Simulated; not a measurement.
# Dielectric response of SiO2 (110) films, part 2 of 6

Wanted: ε of rutile SiO2 (110) by finite fields on slabs, and the band edges against the vacuum where run.

Plane-wave DFT, PBE, built-in PAW (the session's first sound run).

So far, gap on the k-mesh (eV): step 2 (relaxation, 12 atoms, units 2) 4.29.

**3. The relaxed film, single point, 12 atoms, units 2**

The film was relaxed beforehand; a single point on the relaxed positions gives its levels and potential.

The input, input.yaml:

```yaml
crystal:
  lattice:
    - [2.67, 0.0, 0.0]
    - [0.0, 5.91141269, 0.0]
    - [0.0, 0.0, 23.2493344694]
  atoms:
    - { symbol: O, position: [0.0, 0.5, 0.3802357174] }
    - { symbol: Si, position: [0.0, 0.0, 0.446436238] }
    - { symbol: Si, position: [0.5, 0.5, 0.4228652132] }
    - { symbol: O, position: [0.5, 0.8136418616, 0.4309760776] }
    - { symbol: O, position: [0.5, 0.1863581384, 0.4309760776] }
    - { symbol: O, position: [0.0, 0.5, 0.4815671033] }
    - { symbol: O, position: [0.0, 0.0, 0.5184328949] }
    - { symbol: Si, position: [0.0, 0.5, 0.5535637638] }
    - { symbol: Si, position: [0.5, 0.0, 0.5771347886] }
    - { symbol: O, position: [0.5, 0.31364186, 0.569023921] }
    - { symbol: O, position: [0.5, 0.68635814, 0.569023921] }
    - { symbol: O, position: [0.0, 0.0, 0.6197642837] }
kpoints:
  mp_grid: { grid: [10, 6, 1] }
hamiltonian:
  xc: pbe
scf:
  occupations: { method: fixed }
  convergence: { dr2_threshold: 1.0e-09 }
efield:
  axis: 3
  dipole_correction: true
  ramp_position: 0.97
  ramp_width: 0.06
output:
  eigenvalues: true
  write_potential: true
  write_density: true
  volumetric_format: npy
```

Run with:

```bash
dft run input.yaml --threads 4 --pin off --max-ram 16384MiB --backend cpu --events-out ev --progress --plain --runs-dir out
```

Numbers of over 12 decimals in the logs are rounded to 6 here.

The program printed:

```text
[...]
Crystal: 12 atoms, lattice volume = 366.955 Å³
Basis set: ecut = 420 eV, 7207 PW (Γ)
Bands: 44, of which v1, the nominal top of the filled ones, is band 32 counted from 1 (31 counted from 0)
Symmetry: 4 space group operations
k-points: 24 of 60
[...]
SCF iter   1: F=—  HF=-7092.545936 eV  |F-HF|=—  |Δ(HF+E_count)|=         —  Δρ=2.79e-3  dr2=7.63e-2  ethr=1.77e-3  p=0.000 e·Å  D=4.41e-8 V/Å  ΔV_dip=-0.00 eV  dr2_dipole=2.44e-9  V_vac-E_F(+/−)=7.74/7.74 eV  ⟨swp⟩=6.0  Hψ=5158  notcnv=0  defer=240
[...]
SCF iter   9: F=-7092.527322 eV  HF=-7092.527322 eV  |F-HF|=2.46e-10  |Δ(HF+E_count)|=   2.98e-9  Δρ=3.29e-7  dr2=2.99e-10  ethr=1.56e-12  p=-0.000 e·Å  D=-2.98e-7 V/Å  ΔV_dip=0.00 eV  dr2_dipole=3.16e-12  V_vac-E_F(+/−)=8.14/8.14 eV  ⟨swp⟩=20.2  Hψ=6483  notcnv=0
SCF 1 converged in 9 iterations: F = -7092.527322 eV  dr2 = 2.99e-10
[...]
SCF converged after 9 iterations
Free energy (F): -7092.527322 eV
[...]
Internal energy: -7092.527322 eV  (E = F + TS)
E sigma→0 (E₀):  -7092.527322 eV
Fermi energy:    -3.407052 eV
Dipole field:    D = 0.000001 V/Å  (p = 0.000003 e·Å, saw-weighted, corrected)
Work function:   Φ+ = 8.1432 eV   Φ− = 8.1432 eV
[...]
--- Band table (eV; the first three rows and the last of 24) ---
  k-point 0: bands = [... 28 lower, -4.6973, -4.4629, -3.6344, -3.4071, 0.8805, 1.6311, 3.3577, 3.6757, ... 8 higher]
  k-point 1: bands = [... 28 lower, -4.7351, -4.4967, -3.7630, -3.5199, 1.0503, 1.6567, 3.4992, 3.7808, ... 8 higher]
  k-point 2: bands = [... 28 lower, -4.8118, -4.6056, -3.9662, -3.7865, 1.3976, 1.6978, 3.8180, 3.9829, ... 8 higher]
  k-point 23: bands = [... 28 lower, -4.4264, -4.4264, -3.9908, -3.9908, 2.7395, 2.7395, 4.2482, 4.2482, ... 8 higher]
```

Elapsed: 11 s, on 4 threads of Arm Neoverse V2, shared host; peak memory 0.88 GiB.

Numbers from this step:

* gap on the k-mesh: 4.288 eV
* dipole along the normal: 2.97e-6 e·Å

Running mean over 2.956 Å of the planar mean; the ramp of the sawtooth is left out. Electron's electrostatic potential energy less the highest filled level against z:

| z (Å) | electron's electrostatic potential energy less the highest filled level (eV) |
| --- | --- |
| 4 | 8.14 |
| 6 | 8.13 |
| 8 | 4.89 |
| 10 | -6.61 |
| 12 | -6.73 |
| 14 | -4.23 |
| 16 | 7.32 |
| 18 | 8.14 |
| 20 | 8.14 |

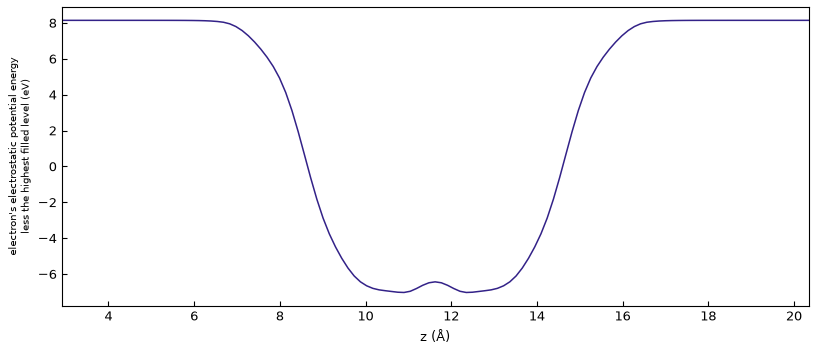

Electron's electrostatic potential energy less the highest filled level, plotted against z.

The gap is 4.29 eV, with the valence edge 8.14 eV and the conduction edge 3.86 eV under the upper vacuum level.

**4. Single point, 12 atoms, units 2, field 0.05 V/Å**

A sawtooth potential applies the field, turning back in the middle of the vacuum. With the dipole correction the typed value is the field outside the slab. The induced dipole is small, so the SCF threshold is tight.

Changes to input.yaml since step 3:

```diff
@@ -24,3 +24,3 @@
   occupations: { method: fixed }
-  convergence: { dr2_threshold: 1.0e-09 }
+  convergence: { dr2_threshold: 1.0e-10 }
 efield:
@@ -30,4 +30,4 @@
   ramp_width: 0.06
+  amplitude: 0.05
 output:
-  eigenvalues: true
   write_potential: true
```

The program printed:

```text
[...]
Crystal: 12 atoms, lattice volume = 366.955 Å³
Basis set: ecut = 420 eV, 7207 PW (Γ)
Bands: 44, of which v1, the nominal top of the filled ones, is band 32 counted from 1 (31 counted from 0)
Symmetry: 4 space group operations
k-points: 24 of 60
[...]
SCF iter   1: F=—  HF=-7102.959727 eV  |F-HF|=—  |Δ(HF+E_count)|=         —  Δρ=1.00e-1  dr2=3.36e1  ethr=3.10e-3  p=0.029 e·Å  D=1.42e-2 V/Å  ΔV_dip=-0.33 eV  dr2_dipole=1.69e-4  V_vac-E_F(+/−)=11.88/11.15 eV  ⟨swp⟩=5.4  Hψ=4694  notcnv=0  defer=226
[...]
SCF iter  12: F=-7092.527846 eV  HF=-7092.527846 eV  |F-HF|=3.00e-11  |Δ(HF+E_count)|=  4.93e-10  Δρ=1.45e-7  dr2=4.31e-11  ethr=1.00e-12  p=0.021 e·Å  D=1.03e-2 V/Å  ΔV_dip=-0.24 eV  dr2_dipole=6.72e-13  V_vac-E_F(+/−)=8.54/7.71 eV  ⟨swp⟩=20.5  Hψ=6861  notcnv=0
SCF 1 converged in 12 iterations: F = -7092.527846 eV  dr2 = 4.31e-11
[...]
SCF converged after 12 iterations
[...]
Free energy (F): -7092.527846 eV
[...]
Internal energy: -7092.527846 eV  (E = F + TS)
E sigma→0 (E₀):  -7092.527846 eV
Fermi energy:    -3.403754 eV
Dipole field:    D = 0.010349 V/Å  (p = 0.020988 e·Å, saw-weighted, corrected)
Work function:   not extracted (applied field tilts the vacuum); planar V_es + V_field profile in the machine report
[...]
--- Band table (eV; the first three rows and the last of 24) ---
  k-point 0: bands = [... 28 lower, -4.6976, -4.4632, -3.6373, -3.4038, 0.8795, 1.6318, 3.3561, 3.6749, ... 8 higher]
  k-point 1: bands = [... 28 lower, -4.7310, -4.4967, -3.7658, -3.5167, 1.0490, 1.6577, 3.4974, 3.7797, ... 8 higher]
  k-point 2: bands = [... 28 lower, -4.8057, -4.6045, -3.9702, -3.7819, 1.3953, 1.6998, 3.8153, 3.9827, ... 8 higher]
  k-point 23: bands = [... 28 lower, -4.4587, -4.3958, -4.0202, -3.9598, 2.7117, 2.7673, 4.2435, 4.2525, ... 8 higher]
```

The job ended after 12 s (4 threads; peak memory 0.86 GiB; 47 s of CPU time).

Numbers from this step:

| Quantity | Value |
| --- | --- |
| gap on the k-mesh | 4.283 eV |
| dipole along the normal | 0.02099 e·Å |

The dipole is 0.0210 e·Å, and the gap on the mesh 4.283 eV.

**5. Atoms held, 12 atoms, units 2, field -0.05 V/Å**

Changes to input.yaml since step 4:

```diff
@@ -30,3 +30,3 @@
   ramp_width: 0.06
-  amplitude: 0.05
+  amplitude: -0.05
 output:
```

The program printed:

```text
[...]
Crystal: 12 atoms, lattice volume = 366.955 Å³
Basis set: ecut = 420 eV, 7207 PW (Γ)
Bands: 44, of which v1, the nominal top of the filled ones, is band 32 counted from 1 (31 counted from 0)
Symmetry: 4 space group operations
k-points: 24 of 60
[...]
k-point 0: bands = [... 28 lower, -4.6976, -4.4632, -3.6373, -3.4038, 0.8795, 1.6318, 3.3561, 3.6749, ... 8 higher]
  k-point 1: bands = [... 28 lower, -4.7310, -4.4967, -3.7658, -3.5167, 1.0490, 1.6577, 3.4974, 3.7797, ... 8 higher]
  k-point 2: bands = [... 28 lower, -4.8057, -4.6045, -3.9702, -3.7819, 1.3953, 1.6998, 3.8153, 3.9827, ... 8 higher]
  k-point 23: bands = [... 28 lower, -4.4587, -4.3958, -4.0202, -3.9598, 2.7117, 2.7673, 4.2435, 4.2525, ... 8 higher]
[key lines of the parts left out:]
SCF converged after 12 iterations
Free energy (F): -7092.527846 eV
Fermi energy:    -3.403754 eV
Dipole field:    D = -0.010349 V/Å  (p = -0.020988 e·Å, saw-weighted, corrected)
```

Wall time 12 s (4 threads); peak memory 0.87 GiB.

The dipole is -0.0210 e·Å, and the gap on the mesh 4.283 eV.

**6. Response with the atoms held, 12 atoms, units 2**

This step: plane-wave DFT, PBE, built-in PAW; response to a field along the normal, atoms held.

The two fields give this film's response with the atoms held: the electronic part.

This step gave:

| Quantity | Value |
| --- | --- |
| equivalent conductor thickness p/(ε₀AE) | 4.812 Å |
| distance between the outer atoms | 5.569 Å |
| thickness | 5.911 Å |

Local field over the applied field, running mean. From the potentials at -0.05 and 0.05 V/Å; running mean over 2.956 Å, taken twice. The local field over applied field by z:

| z (Å) | local field over applied field |
| --- | --- |
| 4 | 1.000 |
| 5 | 0.996 |
| 6 | 0.968 |
| 7 | 0.876 |
| 8 | 0.707 |
| 9 | 0.506 |
| 10 | 0.353 |
| 11 | 0.281 |
| 12 | 0.273 |
| 13 | 0.328 |
| 14 | 0.460 |
| 15 | 0.657 |
| 16 | 0.840 |
| 17 | 0.952 |
| 18 | 0.993 |
| 19 | 0.999 |

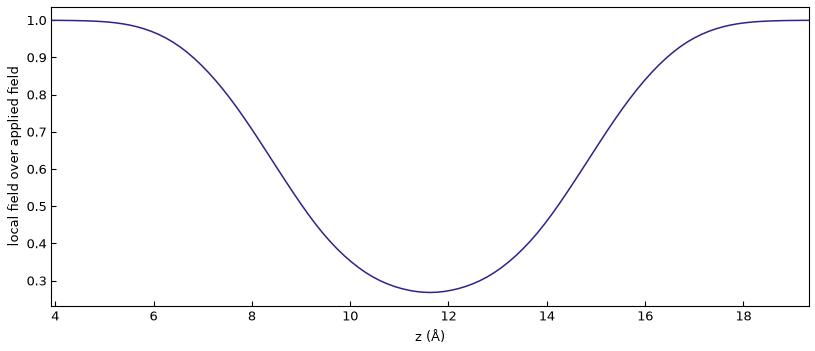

Local field over applied field against z.

The induced electron density oscillates, so the rows of the table below give means over windows of 1 Å about each position, cut where the curve ends. Its maxima inside the range that stand out by 2 % of the span (Å: e/Å³ per V/Å): 8.3: 0.00240, 9.0: 0.00269, 10.2: 7.1e-4, 11.5: 7.1e-4, 12.4: 5.2e-4, 13.4: 9.5e-4, 14.5: -0.00164. Its minima: 8.7: 0.00164, 9.9: -9.5e-4, 10.9: -5.2e-4, 11.8: -7.1e-4, 13.1: -7.1e-4, 14.2: -0.00269, 15.0: -0.00239.

Electrons, planar mean, per unit field. Table of induced electron density by z; means over each step:

| z (Å) | induced electron density (e/Å³ per V/Å) |
| --- | --- |
| 4 | 1.6e-7 |
| 5 | 1.9e-6 |
| 6 | 3.1e-5 |
| 7 | 3.7e-4 |
| 8 | 0.00184 |
| 9 | 0.00195 |
| 10 | -2.3e-5 |
| 11 | -6.3e-5 |
| 12 | 7.8e-6 |
| 13 | 4.7e-5 |
| 14 | -0.00148 |
| 15 | -0.00200 |
| 16 | -6.3e-4 |
| 17 | -6.0e-5 |
| 18 | -4.0e-6 |
| 19 | -2.6e-7 |

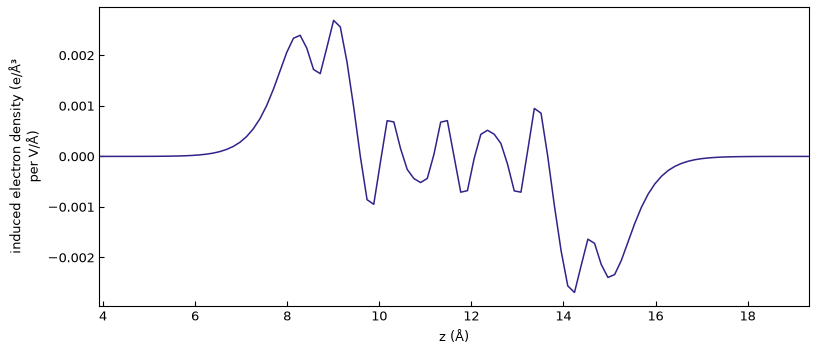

Induced electron density against z.

By hand: between -0.05 and 0.05 V/Å the dipole changes by 0.04198 e·Å, a slope of 0.4198 e·Å²/V. A perfect conductor of thickness t has p = ε₀AEt, so t = 180.95 × 0.4198 / 15.783 = 4.81 Å (e/ε₀ = 180.95 V·Å, A in Å²).

The induced dipole is that of a conductor 4.81 Å thick.

**7. Field on, atoms free, 12 atoms, field 0.05 V/Å**

This step: plane-wave DFT, PBE, built-in PAW.

Now the atoms may follow the field. A weak field makes forces of meV/Å to tens of meV/Å, so the force tolerance is set well below the usual one.

Changes to input.yaml since step 5:

```diff
@@ -30,3 +30,6 @@
   ramp_width: 0.06
-  amplitude: -0.05
+  amplitude: 0.05
+relax:
+  f_tol: 0.0006
+  max_steps: 70
 output:
```

The program printed:

```text
[...]
Crystal: 12 atoms, lattice volume = 366.955 Å³
Basis set: ecut = 420 eV, 7207 PW (Γ), exchange–correlation on 36×80×320 points (8 copies of the dense FFT grid, shifted against one another)
Bands: 44, of which v1, the nominal top of the filled ones, is band 32 counted from 1 (31 counted from 0)
Symmetry: 4 space group operations
k-points: 24 of 60
[...]
SCF iter   1: F=—  HF=-7102.958770 eV  |F-HF|=—  |Δ(HF+E_count)|=         —  Δρ=1.00e-1  dr2=3.36e1  ethr=3.10e-3  p=0.029 e·Å  D=1.42e-2 V/Å  ΔV_dip=-0.33 eV  dr2_dipole=1.69e-4  V_vac-E_F(+/−)=11.88/11.15 eV  ⟨swp⟩=5.4  Hψ=4694  notcnv=0  defer=226
[...]
SCF iter  12: F=-7092.527418 eV  HF=-7092.527418 eV  |F-HF|=8.28e-11  |Δ(HF+E_count)|=  5.16e-10  Δρ=1.49e-7  dr2=4.55e-11  ethr=1.00e-12  p=0.021 e·Å  D=1.03e-2 V/Å  ΔV_dip=-0.24 eV  dr2_dipole=7.28e-13  V_vac-E_F(+/−)=8.54/7.71 eV  ⟨swp⟩=9.0  Hψ=6471  notcnv=0
SCF 1 converged in 12 iterations: F = -7092.527418 eV  dr2 = 4.55e-11
[...]
relax step   1: F+E_penalty+E_count = -7092.52741815 eV  Δ(F+E_penalty+E_count) = +0.000e0 eV  max|allowed force component| = 5.456e-2 eV/Å  Δτ_max = 0.0000 Å  (12 SCF iters, accepted)
[...]
SCF iter   7: F=-7092.527492 eV  HF=-7092.527492 eV  |F-HF|=1.09e-11  |Δ(HF+E_count)|=  8.91e-11  Δρ=1.14e-7  dr2=1.46e-11  ethr=1.00e-12  p=0.023 e·Å  D=1.13e-2 V/Å  ΔV_dip=-0.26 eV  dr2_dipole=2.33e-13  V_vac-E_F(+/−)=8.53/7.73 eV  ⟨swp⟩=8.1  Hψ=6162  notcnv=0
SCF 2 converged in 7 iterations: F = -7092.527492 eV  dr2 = 1.46e-11
relax step   2: F+E_penalty+E_count = -7092.52749203 eV  Δ(F+E_penalty+E_count) = -7.387e-5 eV  max|allowed force component| = 3.240e-2 eV/Å  Δτ_max = 0.0004 Å  (7 SCF iters, accepted)
SCF iter   1: F=—  HF=-7092.527604 eV  |F-HF|=—  |Δ(HF+E_count)|=         —  Δρ=5.00e-5  dr2=4.95e-5  ethr=4.60e-7  p=0.023 e·Å  D=1.13e-2 V/Å  ΔV_dip=-0.26 eV  dr2_dipole=1.55e-5  V_vac-E_F(+/−)=8.53/7.73 eV  ⟨swp⟩=2.4  Hψ=2120  notcnv=0  defer=240
[...]
SCF iter   7: F=-7092.527527 eV  HF=-7092.527527 eV  |F-HF|=4.64e-11  |Δ(HF+E_count)|=  2.90e-10  Δρ=1.21e-7  dr2=2.40e-11  ethr=1.00e-12  p=0.025 e·Å  D=1.25e-2 V/Å  ΔV_dip=-0.29 eV  dr2_dipole=1.60e-12  V_vac-E_F(+/−)=8.51/7.74 eV  ⟨swp⟩=8.7  Hψ=6336  notcnv=0
SCF 3 converged in 7 iterations: F = -7092.527527 eV  dr2 = 2.40e-11
relax step   3: F+E_penalty+E_count = -7092.52752739 eV  Δ(F+E_penalty+E_count) = -3.536e-5 eV  max|allowed force component| = 2.467e-3 eV/Å  Δτ_max = 0.0005 Å  (7 SCF iters, accepted)
SCF iter   1: F=—  HF=-7092.527583 eV  |F-HF|=—  |Δ(HF+E_count)|=         —  Δρ=6.84e-6  dr2=2.11e-7  ethr=1.19e-8  p=0.025 e·Å  D=1.25e-2 V/Å  ΔV_dip=-0.29 eV  dr2_dipole=2.31e-10  V_vac-E_F(+/−)=8.51/7.74 eV  ⟨swp⟩=2.1  Hψ=2018  notcnv=0  defer=233
[...]
SCF iter   5: F=-7092.527528 eV  HF=-7092.527528 eV  |F-HF|=6.37e-12  |Δ(HF+E_count)|=  1.19e-10  Δρ=9.98e-8  dr2=1.82e-11  ethr=1.00e-12  p=0.025 e·Å  D=1.25e-2 V/Å  ΔV_dip=-0.29 eV  dr2_dipole=8.72e-13  V_vac-E_F(+/−)=8.51/7.74 eV  ⟨swp⟩=8.9  Hψ=6509  notcnv=0
SCF 4 converged in 5 iterations: F = -7092.527528 eV  dr2 = 1.82e-11
relax step   4: F+E_penalty+E_count = -7092.52752772 eV  Δ(F+E_penalty+E_count) = -3.306e-7 eV  max|allowed force component| = 4.331e-4 eV/Å  Δτ_max = 0.0001 Å  (5 SCF iters, accepted)
NSCF: frozen V_eff on 24 k-points
the band table was solved once a step of the walk had ended and its energy, with any forces and stress, was formed, with the checks that follow a solve (8776 applications of the Hamiltonian). They found nothing against the state; the energy, forces and stress were not computed again (output.eigenvalues in the input reference)
[...]
SCF converged after 5 iterations
[...]
Free energy (F): -7092.527528 eV
[...]
Internal energy: -7092.527528 eV  (E = F + TS)
E sigma→0 (E₀):  -7092.527528 eV
Fermi energy:    -3.406901 eV
Dipole field:    D = 0.012516 V/Å  (p = 0.025382 e·Å, saw-weighted, corrected)
Work function:   not extracted (applied field tilts the vacuum); planar V_es + V_field profile in the machine report
[...]
--- Forces (eV/Å), atoms counted from 1 ---
  atom   1  O      0.00000000    -0.00000000    -0.00006474
  atom   2  Si     0.00000000     0.00000000     0.00004508
  atom   3  Si     0.00000000    -0.00000000    -0.00012839
  atom   4  O      0.00000000    -0.00041872     0.00028911
  atom   5  O      0.00000000     0.00041872     0.00028911
  atom   6  O      0.00000000    -0.00000000    -0.00040577
  atom   7  O      0.00000000    -0.00000000    -0.00043331
  atom   8  Si     0.00000000     0.00000000     0.00002870
  atom   9  Si     0.00000000    -0.00000000    -0.00012351
  atom  10  O      0.00000000     0.00041814     0.00028571
  atom  11  O      0.00000000    -0.00041814     0.00028571
  atom  12  O      0.00000000    -0.00000000    -0.00007051
  max |Σ_I F_I| component: 2.81e-6 eV/Å
--- Band table (eV; the first three rows and the last of 24) ---
  k-point 0: bands = [... 28 lower, -4.6975, -4.4631, -3.6347, -3.4069, 0.8801, 1.6309, 3.3571, 3.6740, ... 8 higher]
  k-point 1: bands = [... 28 lower, -4.7346, -4.4968, -3.7633, -3.5198, 1.0499, 1.6566, 3.4985, 3.7788, ... 8 higher]
  k-point 2: bands = [... 28 lower, -4.8108, -4.6056, -3.9666, -3.7862, 1.3972, 1.6978, 3.8170, 3.9813, ... 8 higher]
  k-point 23: bands = [... 28 lower, -4.4396, -4.4135, -3.9991, -3.9824, 2.7332, 2.7459, 4.2446, 4.2514, ... 8 higher]
--- Relaxed structure (4 steps of the walk, 4 accepted, 0 SCFs on fresh bases) ---
  F+E_penalty+E_count = -7092.52752772 eV   max|allowed force component| = 4.331e-4 eV/Å
  atoms:
    - { symbol: O, position: [0.0, 0.500000, 0.380231] }
    - { symbol: Si, position: [0.0, 0, 0.446461] }
    - { symbol: Si, position: [0.5, 0.500000, 0.422906] }
    - { symbol: O, position: [0.5, 0.813648, 0.430951] }
    - { symbol: O, position: [0.5, 0.186352, 0.430951] }
    - { symbol: O, position: [0.0, 0.500000, 0.481556] }
    - { symbol: O, position: [0.0, 0, 0.518422] }
    - { symbol: Si, position: [0.0, 0.500000, 0.553589] }
    - { symbol: Si, position: [0.5, 0, 0.577176] }
    - { symbol: O, position: [0.5, 0.313637, 0.569000] }
    - { symbol: O, position: [0.5, 0.686363, 0.569000] }
    - { symbol: O, position: [0.0, 0, 0.619759] }
```

It took 26 s on 4 threads; peak memory 0.8 GiB; 1.7 min of CPU time.

No atom moved by 0.005 Å in the relaxation.

This step gave:

- gap on the k-mesh: 4.287 eV
- dipole along the normal: 0.02538 e·Å

The relaxation took 4 steps and lowered the energy by 1.1e-4 eV; the largest force on the free atoms ends at 4.3e-4 eV/Å.

The dipole is 0.0254 e·Å, and the gap on the mesh 4.287 eV.

**8. Field on, atoms free, 12 atoms, field -0.05 V/Å**

The opposite sign, again from the field-free geometry; the difference of the two cancels what relaxes without a field.

Changes to input.yaml since step 7:

```diff
@@ -30,3 +30,3 @@
   ramp_width: 0.06
-  amplitude: 0.05
+  amplitude: -0.05
 relax:
```

The program printed:

```text
[...]
Crystal: 12 atoms, lattice volume = 366.955 Å³
Basis set: ecut = 420 eV, 7207 PW (Γ), exchange–correlation on 36×80×320 points (8 copies of the dense FFT grid, shifted against one another)
Bands: 44, of which v1, the nominal top of the filled ones, is band 32 counted from 1 (31 counted from 0)
Symmetry: 4 space group operations
k-points: 24 of 60
[...]
- { symbol: O, position: [0.5, 0.813637, 0.431000] }
    - { symbol: O, position: [0.5, 0.186363, 0.431000] }
    - { symbol: O, position: [0, 0.500000, 0.481578] }
    - { symbol: O, position: [0, 0, 0.518444] }
    - { symbol: Si, position: [0, 0.500000, 0.553539] }
    - { symbol: Si, position: [0.5, 0, 0.577094] }
    - { symbol: O, position: [0.5, 0.313648, 0.569049] }
    - { symbol: O, position: [0.5, 0.686352, 0.569049] }
    - { symbol: O, position: [0, 0, 0.619769] }
[key lines of the parts left out:]
SCF converged after 5 iterations
Free energy (F): -7092.527528 eV
Fermi energy:    -3.406901 eV
Dipole field:    D = -0.012516 V/Å  (p = -0.025382 e·Å, saw-weighted, corrected)
```

Run time: 26 s. Hardware: 4 threads; peak memory 0.81 GiB; 1.7 min of CPU time.

No atom moved by 0.005 Å in the relaxation.

The relaxation took 4 steps and lowered the energy by 1.1e-4 eV; the largest force on the free atoms ends at 4.3e-4 eV/Å.

The dipole is -0.0254 e·Å, and the gap on the mesh 4.287 eV.

**9. Response with the atoms relaxed, 12 atoms, units 2**

This step: plane-wave DFT, PBE, built-in PAW; response to a field along the normal, atoms relaxed.

The two relaxed runs give the static response.

This step gave:

| Quantity | Value |
| --- | --- |
| equivalent conductor thickness p/(ε₀AE) | 5.820 Å |

Local field over the applied field, running mean. From the potentials at -0.05 and 0.05 V/Å; running mean over 2.956 Å, taken twice. Local field over applied field against z:

| z (Å) | local field over applied field |
| --- | --- |
| 4 | 1.000 |
| 6 | 0.969 |
| 8 | 0.662 |
| 10 | 0.193 |
| 12 | 0.105 |
| 14 | 0.333 |
| 16 | 0.833 |
| 18 | 0.993 |

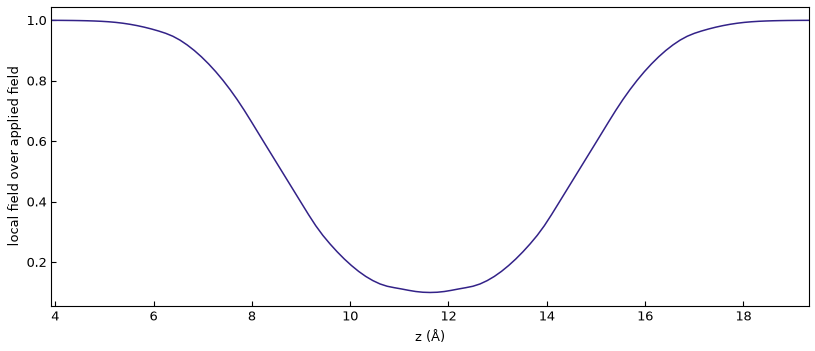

Local field over applied field against z.

The induced dipole is that of a conductor 5.82 Å thick.

[end of part 2 of 6]

[Logs are printed without paths, hosts, clocks, repeated set-up lines and the standing remarks that a program may print on its own settings, such as how far it seeks lower states.]

[Hosts, paths, dates, database ids (printed as entryN), source tags and the programs' standing remarks are cut or masked in the printed files.]

[Maps of the electrostatic potential energy from the program leave out the sawtooth potential of an applied field or a dipole correction, so their vacuum need not be flat; planar profiles and work functions include it.]
